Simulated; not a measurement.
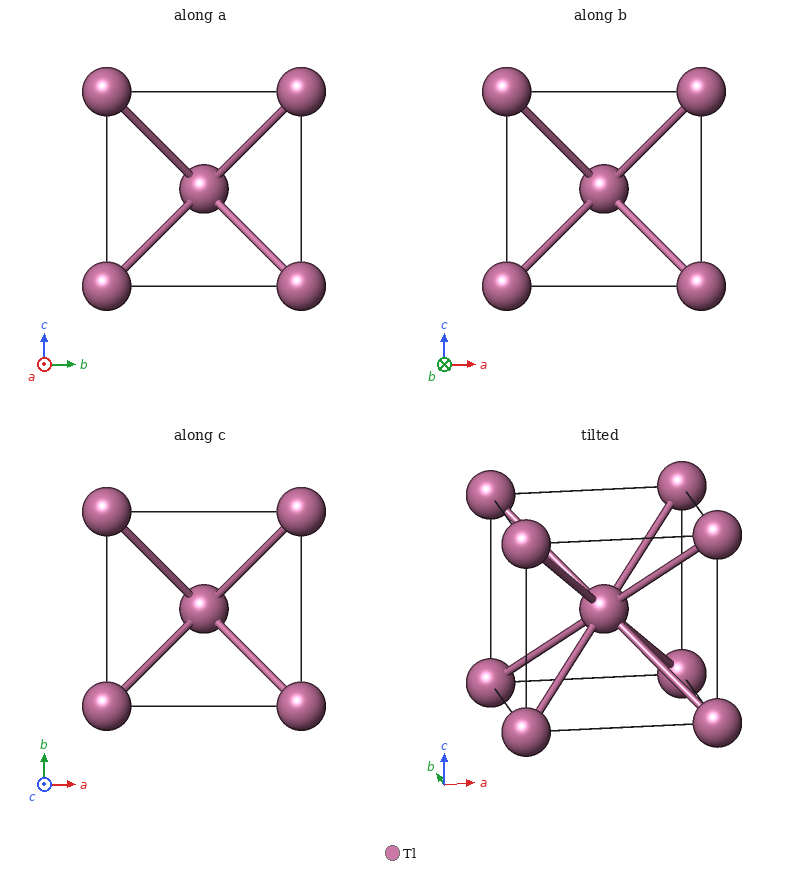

View along the a axis, along the b axis, along the c axis and slightly off an axis, drawn as a ball-and-stick model. One conventional unit cell is framed, with atoms on its boundary repeated.

Lattice parameters: a = 3.9758 Å, b = 3.9758 Å, c = 3.9758 Å, α = 90.000°, β = 90.000°, γ = 90.000°.

Transcribe the picture into a CIF in P1 with every atom of the cell.

```cif
data_structure
_symmetry_space_group_name_H-M 'P 1'
_symmetry_Int_Tables_number 1
_cell_length_a 3.9758
_cell_length_b 3.9758
_cell_length_c 3.9758
_cell_angle_alpha 90.000
_cell_angle_beta 90.000
_cell_angle_gamma 90.000
_cell_volume 62.85
loop_
_atom_site_label
_atom_site_type_symbol
_atom_site_fract_x
_atom_site_fract_y
_atom_site_fract_z
_atom_site_occupancy
Tl1 Tl 0.0000 0.0000 0.0000 1
Tl2 Tl 0.5000 0.5000 0.5000 1
```

It derives from a structure type filled with this element by a generator (whether the element takes this form wasn't checked). The cell was then set to another volume. It went into a calculation with the program.

Run time: the PBE single point with spin-orbit coupling behind this needed 5.9 s (wall time) on 4 threads (processor not recorded). The program was a development build.
